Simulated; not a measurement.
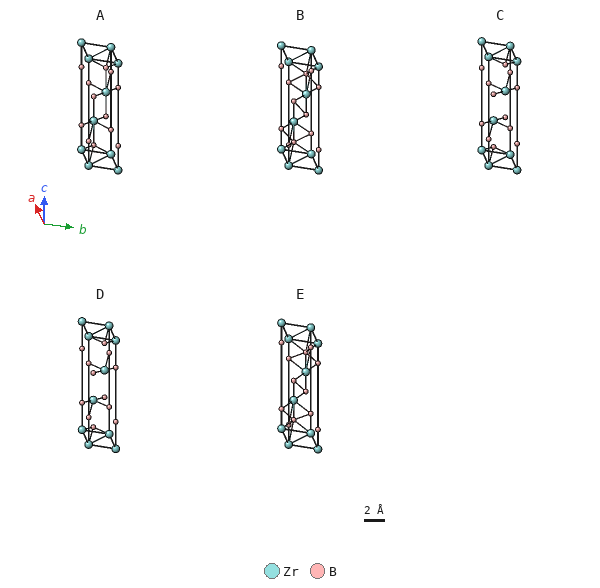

5 geometries from one relaxation of solid ZrB$_{2}$ (built on the cadmium chloride_166 type) (coarse preliminary run), in shuffled order. A ball-and-stick model of the conventional cell (3 times the calculation's cell), seen from a free direction. Lengths and directions refer to the drawn axes.

Case: cadmium chloride type (R-3m, No. 166).

All numbers below come from DFT PBE, scalar-relativistic, plane waves, PAW. (plane-wave cutoff 420 eV; k-point mesh 9 × 9 × 9; occupations gaussian; smearing width 0.1 eV; no spin polarisation; cell and atoms relaxed; force threshold 0.04 eV/Å; at most 70 steps)

Put them in the order of the run, from the start to the converged end.

Answer. D, C, A, B, E. They are steps 0, 1, 2, 4, 8, at +3129 meV per atom, +2089 meV per atom, +1168 meV per atom, +99.2 meV per atom relative to the last. The largest moves relative to the cell, 0.82 Å, are those of B atoms. Zr stays in place. The volume changes by +14.0 %, with a = b 2.886 → 3.120 Å (+8.1 %), c 13.073 → 12.750 Å (−2.5 %). Some distances before and after: B–Zr 3.268 → 2.372 Å, B–B 2.743 → 1.868 Å, B–Zr 1.991 → 2.602 Å, Zr–Zr 2.886 → 3.120 Å. New bonds form: B–B (2.74 → 1.87 Å), B–Zr (3.27 → 2.37 Å). Among the angles between lasting bonds that change: Zr–B–Zr 92.9° → 73.7°. The space group stays R-3m (No. 166). Over 7 accepted moves (8 points after the start) the energy falls by 3129 meV per atom. The largest force component goes from 7.2 to 0.0018 eV/Å. The pressure goes from 102.40 to 0.27 GPa. The SCF was repeated once at an unchanged geometry on a basis and grid sized afresh for the cell, which shifted the energy by 3.2 meV per atom at most.

The PBE cell relaxation behind this (3 atoms in its input) needed 56 s on one thread (processor not recorded). Command: `dft run input.yaml --threads 1 --pin off --max-ram 2560MiB --backend cpu --events-out ev --progress --plain --runs-dir out`. The program was a development build.
